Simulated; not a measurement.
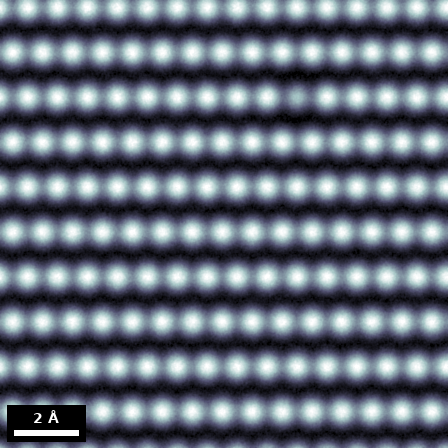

HAADF-like image of Pt (Fm-3m, No. 225) along [221]. Simulated incoherent Z contrast: every atom adds Z^1.7 spread by a probe of 0.63 Å full width; channelling and multiple scattering are left out. The probe carries 25 % of its weight in a tail 2.5 times as wide. The display is stretched by a gamma of 0.65; percentages refer to the linear signal. Shot noise was added.

The sample is 3 repeats (35.7 Å) thick. One point defect was put into the perfect crystal, without relaxing the atoms around it. Brightness is counted from the darkest point of the image. Host structure: the end point of a relaxation with DFT PBE, scalar-relativistic, plane waves, PAW; the starting structure was generated, so it need not be a known form of this composition.

Question: Where is the defect (in Å from the left and the top edge), and what does its contrast suggest?

Answer: At about 9 Å from the left and 3 Å from the top. The column is dimmer, which points to a vacancy or a lighter atom. The column holds 3 atoms (Pt) through the sample, and one Pt atom is missing, so its peak drops to about 65 % of that of its equals.

Run time: the PBE cell relaxation behind this took 40 s of wall time on one thread (processor not recorded). The program was a development build.
